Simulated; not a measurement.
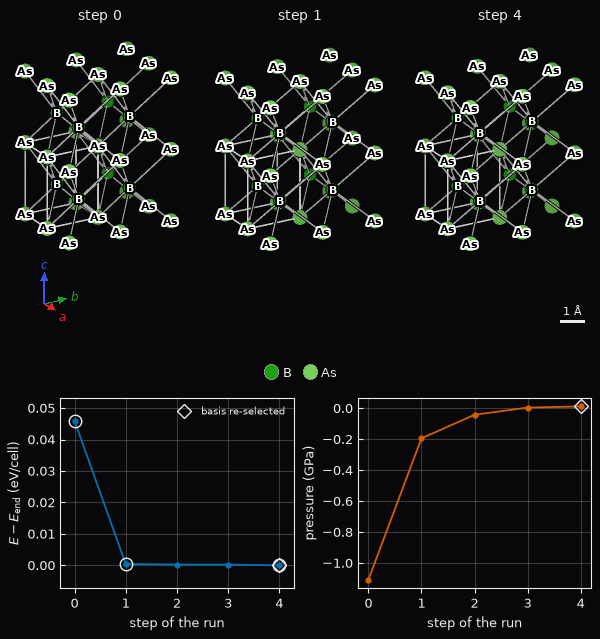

Frames of a relaxation of a crystal of BAs (a generated structure, set up in P-6m2), marked on the history of the run. The picture is a ball-and-stick view of the cell of the calculation, repeated 2 × 2 × 2 with one cell outlined, seen slightly off an axis.

Level of theory: DFT PBE, scalar-relativistic, plane waves, PAW. Set-up: plane-wave cutoff 420 eV; k-point mesh 24 × 24 × 18; occupations gaussian; smearing width 0.1 eV; no spin polarisation; cell and atoms relaxed; force threshold 0.01 eV/Å; at most 80 steps.

Question: Describe the path.

Answer: The atoms keep their places relative to the cell (all moves are under 0.005 Å). The drawn cell changes as follows: a = b 3.116 → 3.195 Å (+2.5 %), c 3.041 → 2.898 Å (−4.7 %); the volume changes by +0.2 %. Near-neighbour distances that change, for instance: As–B 2.356 → 2.346 Å. Bond angles that change, for instance: B–As–B 80.4° → 76.3°, As–B–As 80.4° → 76.3°, B–As–B 82.8° → 85.8°. The space group stays P-6m2 (No. 187). Over 3 accepted moves (4 points after the start) the energy falls by 45.9 meV per cell of the calculation. All forces vanish by symmetry, so only the cell relaxes. Pressure: −1.11 GPa at the start and 0.01 GPa at the end. At 1 point the geometry stayed and the basis and grid were re-selected for the new cell (energy shift of 0.2 meV per cell of the calculation at most each time). Energy changes below include the shifts from bases selected anew. From step 0 to 1: volume +0.4 %, energy −45.5 meV per cell of the calculation. From step 1 to 4: volume −0.2 %, energy −0.4 meV per cell of the calculation.

```
step  E − E(0), meV/atom  pressure, GPa  volume, Å³/atom                      note
   0                0.00          -1.11           12.786                          
   1              -22.74          -0.19           12.838                          
   2              -22.84          -0.04           12.811                          
   3              -22.84           0.00           12.807                          
   4              -22.96           0.01           12.807  same geometry, new basis
```

The PBE cell relaxation behind this (2 atoms in its input) took 5.2 min of wall time on one thread of Intel Xeon at 2.5 GHz (Skylake/Cascade Lake), with a peak memory of 0.59 GiB. Launch command: `dft run input.yaml --threads 1 --pin off --max-ram 2560MiB --backend cpu --events-out ev --progress --plain --runs-dir out`. The host was shared with other jobs. The program was a development build.
